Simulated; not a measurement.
**Mg₂Zn₃Te₅: density, localisation and related maps**

Input

```
crystal:
  lattice:
    - [2.2265781969, 1.2855155213, 18.3038002038]
    - [-2.2265781969, 1.2855155213, 18.3038002038]
    - [0.0, -2.5710310427, 18.3038002038]
  atoms:
    - { symbol: Mg, position: [0.6020546042, 0.6020546042, 0.6020546042] }
    - { symbol: Mg, position: [0.1984958643, 0.1984958643, 0.1984958643] }
    - { symbol: Zn, position: [0.0024538794, 0.0024538794, 0.0024538794] }
    - { symbol: Zn, position: [0.7975884922, 0.7975884922, 0.7975884922] }
    - { symbol: Zn, position: [0.3999910419, 0.3999910419, 0.3999910419] }
    - { symbol: Te, position: [0.6534163028, 0.6534163028, 0.6534163028] }
    - { symbol: Te, position: [0.2497170283, 0.2497170283, 0.2497170283] }
    - { symbol: Te, position: [0.8463628752, 0.8463628752, 0.8463628752] }
    - { symbol: Te, position: [0.4487588595, 0.4487588595, 0.4487588595] }
    - { symbol: Te, position: [0.0511610522, 0.0511610522, 0.0511610522] }
basis:
  ecutwfc: 420
kpoints:
  mp_grid: { grid: [6, 6, 6] }
  band_path:
    path:
      - [[0.0, 0.0, 0.0], [-0.5, -0.5, -0.5], [-0.5, -0.16995504, -0.83004496]]
      - [[-0.16995504, 0.16995504, -0.5], [0.0, 0.0, -0.5], [0.0, 0.0, 0.0], [0.0, 0.33497752, -0.33497752]]
      - [[-0.33497752, 0.0, -0.66502248], [-0.5, 0.0, -0.5], [0.0, 0.0, 0.0]]
    npoints: 14
hamiltonian:
  xc: pbesol
scf:
  occupations: { method: gaussian, width: 0.02 }
  n_extra_bands: 25
output:
  forces: true
  stress: true
  eigenvalues: true
  populations: true
  dos: { projected: true, de: 0.02, nscf_kmesh: { grid: [9, 9, 9] } }
  bader: true
  write_density: true
  write_potential: true
  elf: true
  volumetric_format: npy
```

Run with:

```sh
dft run input.yaml --threads 4 --pin off --max-ram 8192MiB --backend cpu --events-out ev --progress --plain --runs-dir out
```

Below, planes, directions and counts refer to the conventional cell (a = 4.45 Å, b = 4.45 Å, c = 54.91 Å, α = 90.00°, β = 90.00°, γ = 120.00°).

Space group R3m; a structure generated by program, which may or may not match a known phase.

Theory: DFT PBEsol, scalar-relativistic, plane waves, PAW.

Core electrons are frozen (PAW), and the valence fields are smoothed inside the atomic spheres.

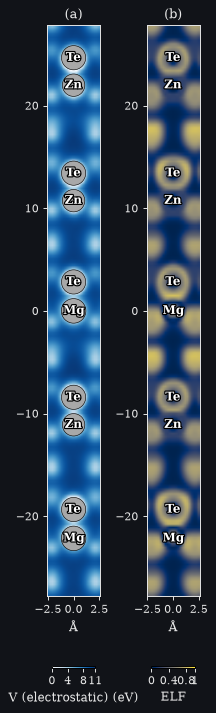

Figure 1. (a) electrostatic potential energy of an electron; (b) electron localisation function on the (010) plane of the conventional cell. Grey discs cover the atomic cores in the potential map.

**Describe what can be read from this map.**

- The plane passes through Mg, Zn and Te nuclei.
- Zn–Te (2.67 Å): the ELF peaks at about 0.70 in the valence shell of Te, 1.2 Å from its nucleus, and is about 0.65 at the midpoint.
- Mg–Te (2.82 Å): the ELF peaks at about 0.85 in the valence shell of Te, 1.4 Å from its nucleus, and is about 0.85 at the midpoint.
- Outside the cores the potential energy rises away from the atoms and is highest about 2.6 Å from the nearest atoms; its zero is arbitrary.

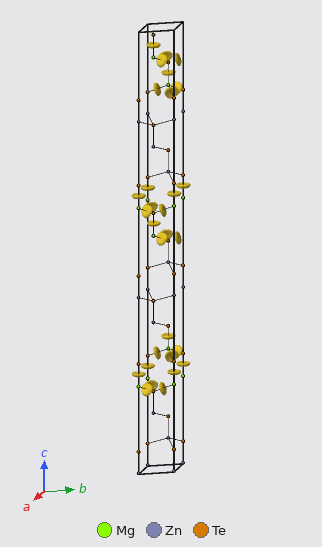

Figure 2. Isosurface of the ELF at 0.75 (yellow), seen slightly off an axis. Core shells and regions of very low density are left out. Sticks mark near contacts.

**What do the ELF domains correspond to?**

The ELF exceeds this value in 24 lobes of the valence shell of Te pointing towards Mg (polar bonds), counted in one cell of 30 atoms. Any copies at cell faces, edges or corners count once. Profiles from the grid: Mg–Te (2.77 Å): the ELF peaks at about 0.85 in the valence shell of Te, 1.4 Å from its nucleus, and is about 0.85 at the midpoint.

**Does the calculation give a band gap?**

It is gapped, with a Kohn–Sham gap of 1.2 eV at the computed k-points, an upper bound to the gap of this method.

**Which way does charge flow, and how much by Bader's partition?**

Electrons move from Mg and Zn towards Te. Bader charges: Mg +1.53, Zn +0.51 and Te −1.54 to −0.51 e.

Run time: the PBEsol single point behind this (10 atoms in its input) took 5 min of wall time on 4 threads of Intel Xeon at 2.5 GHz (Skylake/Cascade Lake), with a peak memory of 2.2 GiB. The host was shared, so the time is rough. The program was a development build.
